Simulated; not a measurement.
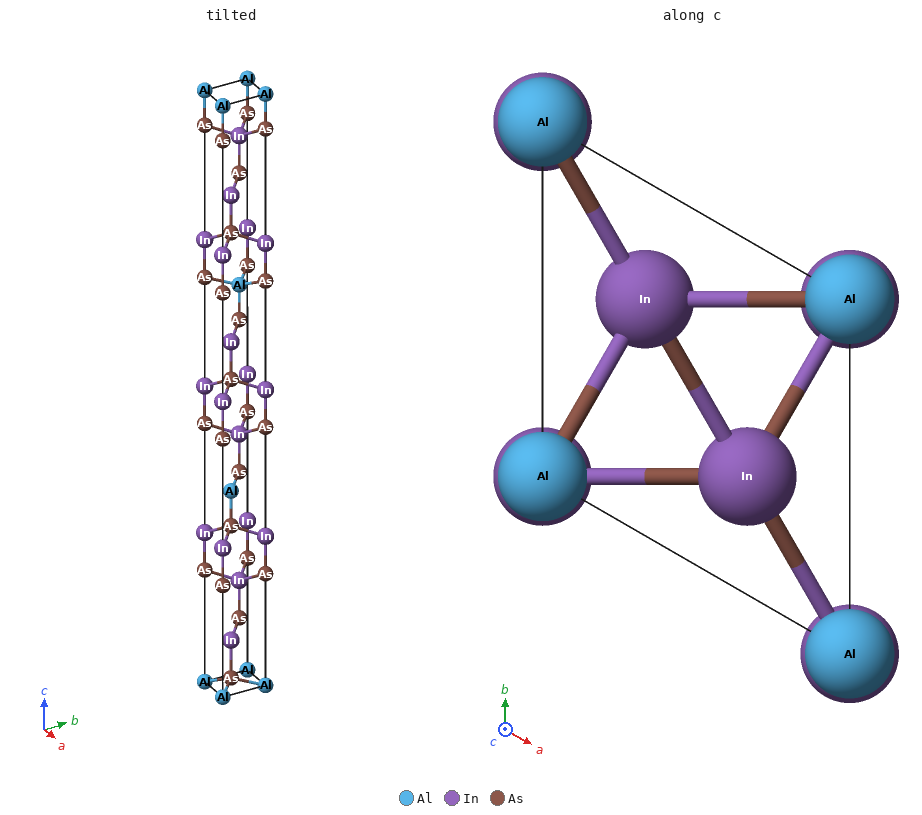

The image is a ball-and-stick drawing of a crystal, viewed slightly off an axis and along the c axis. The parallelepiped is the conventional unit cell.

AlIn$_{3}$As$_{4}$, space group R3m (No. 160), a = 4.242 Å, b = 4.242 Å, c = 41.601 Å, α = 90.00°, β = 90.00°, γ = 120.00°. The cell started as a structure type filled with these elements by a generator (whether the compound takes this form wasn't checked). Earlier steps of the study, as a rule a relaxation of our own, may have changed the cell and positions, so they can lie some per cent off the listed ones. It was run through an electronic-structure code as a DFT input.

This one geometry was computed with an electronic-structure code (DFT, plane waves, PAW) at three levels of theory: HSE06, PBE and r2SCAN. It was relaxed beforehand with r2SCAN.

Q: Which level gives the highest pressure at this volume, and what does that say about its equilibrium volume?

A: Highest: PBE (2.0 GPa), which points to the largest equilibrium volume. Lowest, with the smallest volume: HSE06 (0.1 GPa) and r2SCAN (0.0 GPa). Levels within 0.5 GPa of each other can't be told apart.

Q: How does the band gap change with the level of theory?

A: PBE: a gap of 0.05 eV, direct; r2SCAN: a gap of 0.52 eV, direct; HSE06: a gap of 0.81 eV, direct.

Q: Collect the results in a table.

A:
| level | cutoff (eV) | k-mesh of the run's cell | gap (eV) | pressure (GPa) |
| --- | --- | --- | --- | --- |
| HSE06 | 420 | 4×4×4 | 0.81 | 0.1 |
| PBE | 420 | 8×8×8 | 0.05 | 2.0 |
| r2SCAN | 500 | 8×8×8 | 0.52 | 0.0 |

Gaps are taken on the k-mesh, the band path or extra points of each run.

Wall times with 8 atoms in the input: PBE band structure, 49 s; r2SCAN single point, 72 s; HSE06 single point, 7 min. They ran on 4 threads of Arm Neoverse V1. Launch command: `dft run input.yaml --threads 4 --pin off --max-ram 6451MiB --backend cpu --events-out ev --progress --plain --runs-dir out`. The times give a sense of scale, and aren't a controlled comparison. The hosts were shared, and the program was a development build.
